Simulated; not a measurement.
# Energy of Ta2Si along an even scaling of the cell

System: Ta2Si (Fm-3m, 3 atoms in the cell).
Method: DFT PBEsol, scalar-relativistic, plane waves, PAW, no spin polarisation.

The 7 runs differ only in the geometry, by an even scaling of the cell at fixed fractional positions. The structure was built on a prototype by a generator; it need not be a known phase.

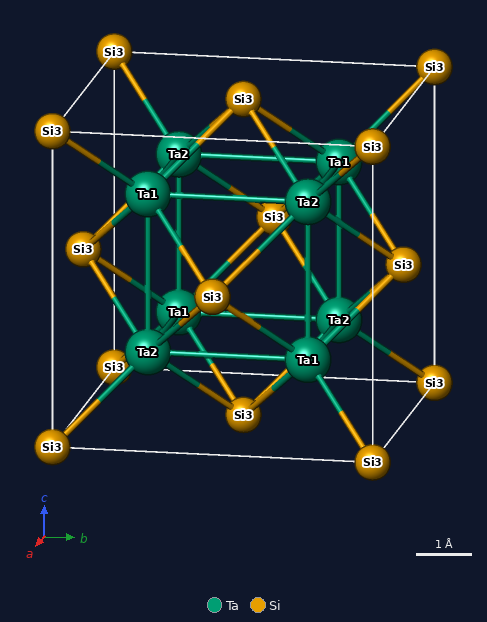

Figure 1. The structure of run 4 (ball-and-stick view of the cell 4 times as large as that of the calculation, set on its symmetry axes, seen slightly off an axis; atoms are numbered from 1 in the order of the input).

## Input of run 4
```yaml
crystal:
  lattice:
    - [0.0, 2.994543887, 2.994543887]
    - [2.994543887, 0.0, 2.994543887]
    - [2.994543887, 2.994543887, 0.0]
  atoms:
    - { symbol: Ta, position: [0.25, 0.25, 0.25] }
    - { symbol: Ta, position: [0.75, 0.75, 0.75] }
    - { symbol: Si, position: [0.0, 0.0, 0.0] }
basis:
  ecutwfc: 420
  ecutrho_ratio: 4
kpoints:
  mp_grid: { grid: [10, 10, 10] }
hamiltonian:
  xc: pbesol
scf:
  occupations: { method: gaussian, width: 0.05 }
output:
  forces: true
  stress: true
  eigenvalues: true
```

Lattice vectors (Å) and fractional positions of run 4:
```
   0.000000    2.994544    2.994544
   2.994544    0.000000    2.994544
   2.994544    2.994544    0.000000
Ta  0.250000  0.250000  0.250000
Ta  0.750000  0.750000  0.750000
Si  0.000000  0.000000  0.000000
```

Run 2 differs from it as follows:
```diff
-    - [0.0, 2.994543887, 2.994543887]
-    - [2.994543887, 0.0, 2.994543887]
-    - [2.994543887, 2.994543887, 0.0]
+    - [0.0, 2.9540721165, 2.9540721165]
+    - [2.9540721165, 0.0, 2.9540721165]
+    - [2.9540721165, 2.9540721165, 0.0]
```

## Results, with one run withheld

```tsv
run	volume per atom (Å³)	free energy per atom, from the lowest run given (meV)	pressure (GPa)
1	16.660	55.62	15.09
2	17.186	?	?
3	17.544	4.45	3.93
4	17.902	0.00	0.12
5	18.260	3.65	−3.34
6	18.337	5.42	−4.04
7	18.618	14.71	−6.50
```

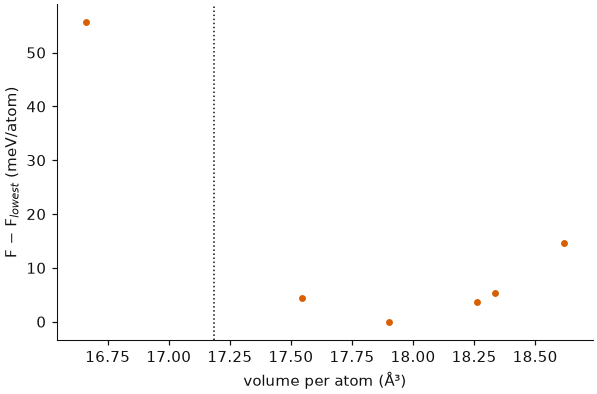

Figure 2. Free energy per atom of the runs given; the dotted line marks run 2.

What should run 2 give?

A cubic polynomial in V^(−2/3) (the Birch–Murnaghan form), fitted to the 6 runs given, misses them by at most 0.01 meV per atom. With x = V^(−2/3) − 0.14632 Å⁻², it reads F = 0.056878 + 551.8 x + 1.0678e+06 x² − 1.0385e+06 x³ (meV per atom). At run 2 it gives 17.85 meV per atom, and the run itself gives 17.83. The slope of the fit gives a pressure −dF/dV of 8.12 GPa there, and the run prints 8.11 GPa. The fit has its minimum at 17.914 Å³ per atom, where V d²F/dV² gives 181 GPa: the bulk modulus at this level, since symmetry fixes the shape and the positions.

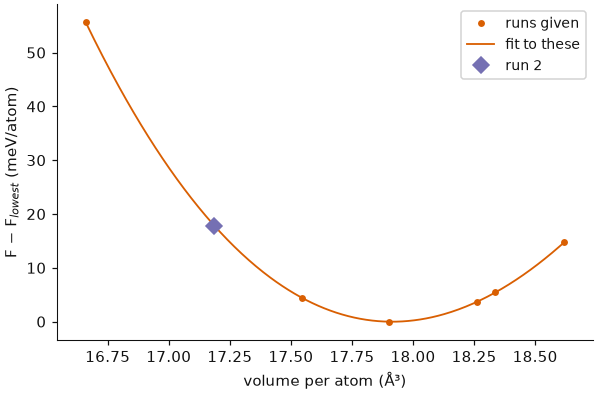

Figure 3. The fit and the withheld run.

## Output, shortened to warnings, some set-up lines, iterations and results (run 2)
```
Basis set: ecut = 420 eV, 965 PW (Γ), exchange–correlation on 60×60×60 points (8 copies of the dense FFT grid, shifted against one another)
Symmetry: 48 space group operations
k-points: 47 of 1000
Initial density: superposition of atomic densities (neutral atoms: chi_scale 0, normalization atom), corrected by the library's trained network
[...]
SCF iter   1: F=—  HF=-20234.219530 eV  |F-HF|=—  |Δ(HF+E_count)|=         —  Δρ=4.84e-3  dr2=1.34e-2  ethr=1.77e-3  ⟨swp⟩=6.0  Hψ=4492  notcnv=0
SCF iter   2: F=—  HF=-20234.216009 eV  |F-HF|=—  |Δ(HF+E_count)|=   3.52e-3  Δρ=1.84e-3  dr2=8.92e-4  ethr=4.48e-5  ⟨swp⟩=2.0  Hψ=1548  notcnv=0  defer=1
SCF iter   3: F=—  HF=-20234.215922 eV  |F-HF|=—  |Δ(HF+E_count)|=   8.78e-5  Δρ=6.52e-4  dr2=1.15e-4  ethr=2.97e-6  ⟨swp⟩=1.1  Hψ=892  notcnv=0  defer=1
SCF iter   4: F=—  HF=-20234.215915 eV  |F-HF|=—  |Δ(HF+E_count)|=   6.50e-6  Δρ=4.27e-5  dr2=3.97e-7  ethr=3.84e-7  ⟨swp⟩=2.4  Hψ=1151  notcnv=0  defer=1
SCF iter   5: F=—  HF=-20234.215911 eV  |F-HF|=—  |Δ(HF+E_count)|=   4.52e-6  Δρ=6.97e-6  dr2=1.43e-8  ethr=1.32e-9  ⟨swp⟩=2.5  Hψ=1418  notcnv=0  defer=1
SCF iter   6: F=-20234.215911 eV  HF=-20234.215911 eV  |F-HF|=8.37e-11  |Δ(HF+E_count)|=   2.83e-9  Δρ=9.80e-7  dr2=2.30e-10  ethr=4.77e-11  ⟨swp⟩=2.9  Hψ=3452  notcnv=0
SCF 1 converged in 6 iterations: F = -20234.215911 eV  dr2 = 2.30e-10
SCF converged after 6 iterations
Free energy (F): -20234.215911 eV
Harris-Foulkes:  -20234.215911 eV  (|F-HF|=8.37e-11)
Internal energy: -20234.212676 eV  (E = F + TS)
E sigma→0 (E₀):  -20234.214293 eV
Entropy (-TS):   -0.003234 eV (-1.078 meV/atom)
Fermi energy:    16.139061 eV
--- Per-component energies (eV) ---
  E_band       = -252.874874
  E_kinetic    = 779.936998
  E_local      = -1418.340464  (includes V_loc(G=0)·N_el)
  E_nonlocal   = 62.754945
  E_hartree    = 507.277848
  E_xc         = -491.266572
  E_vxc        = -457.814287  (∫ρ·V_xc dr)
  E_paw        = -17045.026513  (= ΣΔE_a)
  E_vpaw       = -233.967982  (= ΣTr[D̂ρ^β])
  E_aug_tail   = 0.000322  (compensation charges beyond the density's cutoff)
  E_ewald      = -2630.008094
  E_core_change = 0.458854  (= ΣΔE_core)
  E_smearing   = -0.003234  (= −TS)
  E_closure    = 0.000000  (closes the sum)
  Σ components = -20234.215911   (vs F -20234.215911, Δ=0.00e0)
--- Forces (eV/Å), atoms counted from 1 ---
  atom   1  Ta     0.00000000    -0.00000000     0.00000000
  atom   2  Ta    -0.00000000    -0.00000000     0.00000000
  atom   3  Si    -0.00000000     0.00000000     0.00000000
  max |Σ_I F_I| component: 1.85e-17 eV/Å
--- Stress (GPa, compression-positive) ---
        8.113400      -0.000000      -0.000000
       -0.000000       8.113400       0.000000
       -0.000000      -0.000000       8.113400
  P = ⅓ Tr σ = 8.1134 GPa (81.134 kbar)
```

Notes: Spin–orbit coupling is left out, which matters for Ta.

Time and hardware: 7 timed runs behind this (PBEsol single point; inputs of 3 atoms) took 1.4 to 1.5 s of wall time each (median 1.5 s), on 4 threads (processor not recorded). The program was a development build.
